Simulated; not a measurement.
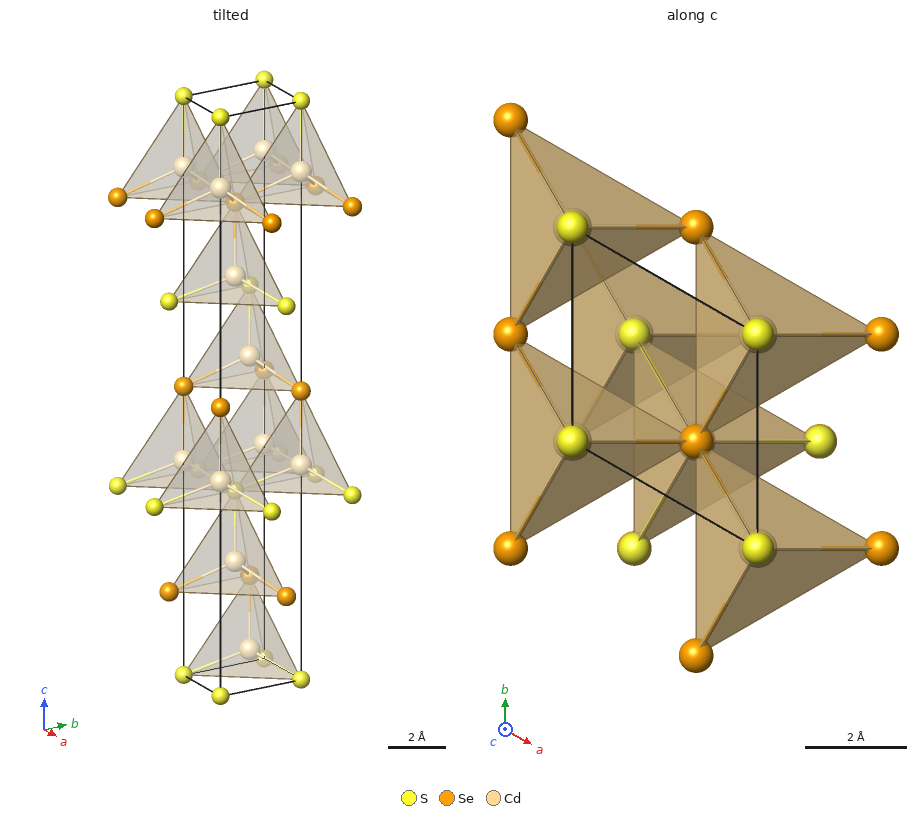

Crystal structure, polyhedral style, seen slightly off an axis and along the c axis. The conventional unit cell is outlined; an atom on or near a face, edge or corner is repeated at each equivalent position. Some neighbours outside the box are added.

Cd$_{2}$SeS, space group R3m (No. 160), a = 4.245 Å, b = 4.245 Å, c = 20.827 Å, α = 90.00°, β = 90.00°, γ = 120.00°. Provenance: a structure type filled with these elements by a generator (whether the compound takes this form wasn't checked). Earlier steps of the study, as a rule a relaxation of our own, may have changed the cell and positions, so they can lie some per cent off the listed ones. It went into a calculation with the program.

This one geometry was computed with an electronic-structure code (DFT, plane waves, PAW) at three levels of theory: PBE with spin-orbit coupling, r2SCAN and PBE. It was relaxed beforehand with r2SCAN.

How does the band gap change with the level of theory?

Answer. PBE with spin-orbit coupling: a gap of 0.58 eV, direct; PBE: a gap of 0.68 eV, direct; r2SCAN: a gap of 1.14 eV, direct.

Collect the results in a table.

Answer.
| level | cutoff (eV) | k-mesh of the run's cell | gap (eV) | pressure (GPa) |
| --- | --- | --- | --- | --- |
| PBE with spin-orbit coupling | 420 | 8×8×8 | 0.58 | 1.4 |
| r2SCAN | 500 | 8×8×8 | 1.14 | 0.0 |
| PBE | 420 | 8×8×8 | 0.68 | 1.4 |

Gaps are taken on the k-mesh or band path of each run.

Run times: 3 timed runs behind this (inputs of 4 atoms) took 39 s to 2.2 min of wall time each, on 2 threads of Arm Neoverse N1. Of these: PBE band structure, 39 s; r2SCAN single point, 62 s. Launch command: `dft run input.yaml --threads 2 --pin off --max-ram 2211MiB --backend cpu --events-out ev --progress --plain --runs-dir out`. Each time covers all that its run computed. The hosts were shared, so the times are rough. The program was a development build.
